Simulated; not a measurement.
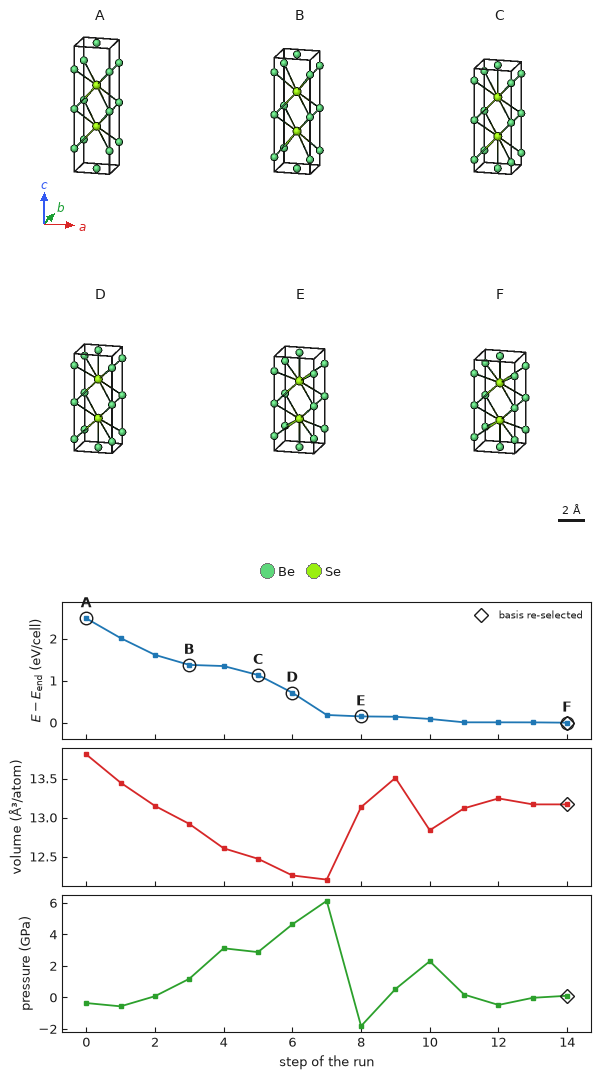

Frames of a relaxation of crystalline Be2Se (a generated structure, set up in P4/mmm) (coarse preliminary run), marked on the history of the run. A ball-and-stick model of the cell of the calculation, seen slightly off an axis.

Computed with DFT PBE, scalar-relativistic, plane waves, PAW.

The input:
```yaml
crystal:
  lattice:
    - [2.85477486, 0.0, 0.0]
    - [0.0, 2.85477486, 0.0]
    - [0.0, 0.0, 10.16619611]
  atoms:
    - { symbol: Be, position: [0.0, 0.0, 0.81517702] }
    - { symbol: Be, position: [0.0, 0.0, 0.18482298] }
    - { symbol: Be, position: [0.0, 0.0, 0.5] }
    - { symbol: Be, position: [0.5, 0.5, 0.0] }
    - { symbol: Se, position: [0.5, 0.5, 0.33637327] }
    - { symbol: Se, position: [0.5, 0.5, 0.66362673] }
basis:
  ecutwfc: 420
kpoints:
  mp_grid: { grid: [6, 6, 2] }
hamiltonian:
  xc: pbe
scf:
  occupations: { method: gaussian, width: 0.1 }
  lower_state_search: "off"
output:
  forces: true
  stress: true
  eigenvalues: true
relax:
  adjacent_minimum: "off"
  f_tol: 0.04
  max_steps: 70
  cell: { stress_tol: 0.4 }
```

Launched with:
```bash
dft run input.yaml --threads 1 --pin off --max-ram 2560MiB --backend cpu --events-out ev --progress --plain --runs-dir out
```

### What happens along the run?

The largest moves relative to the cell, 0.31 Å, are those of Se5 and Se6. Se6 goes along +c. By element the largest moves are Se 0.31 Å, Be 0.26 Å. The volume changes by −4.6 %, with a = b 2.855 → 3.276 Å (+14.8 %), c 10.166 → 7.362 Å (−27.6 %). Some distances before and after: Be4–Se5 3.420 → 2.168 Å, Se5–Se5 2.855 → 3.276 Å, Be3–Se5 2.616 → 2.767 Å, Be1–Se6 2.539 → 2.550 Å. New near contacts form: Be4–Se5 (3.42 → 2.17 Å), Be4–Se6 (3.42 → 2.17 Å). Among the angles between lasting bonds that change: Se5–Be2–Se5 105.3° → 130.6°, Be2–Se5–Be2 105.3° → 130.6°, Se5–Be2–Se5 68.4° → 79.9°. The space group stays P4/mmm (No. 123). After 13 accepted moves (14 points after the start) the energy has fallen by 2.485 eV per cell of the calculation. The largest force component goes from 0.91 to 0.0056 eV/Å. Pressure: −0.35 GPa at the start and 0.11 GPa at the end. At 1 point the geometry stayed and the basis and grid were re-selected for the new cell (energy shift of 7.4 meV per cell of the calculation at most each time). The run took 30 s on 1 thread of AMD EPYC 7R43 64-Core Processor (Zen 3), with other jobs on the host, peak memory 0.42 GiB. Energy changes below include the shifts from bases selected anew. From step 0 to 3: Be atoms move most (0.52 Å), volume −6.4 %, energy −1.109 eV per cell of the calculation. From step 3 to 5: Se atoms move most (0.13 Å), volume −3.5 %, energy −0.241 eV per cell of the calculation. From step 5 to 6: Se atoms move most (0.09 Å), volume −1.7 %, energy −0.423 eV per cell of the calculation. From step 6 to 8: Be atoms move most (0.28 Å), volume +7.1 %, energy −0.564 eV per cell of the calculation. From step 8 to 14: Be atoms move most (0.05 Å), volume +0.3 %, energy −0.149 eV per cell of the calculation.
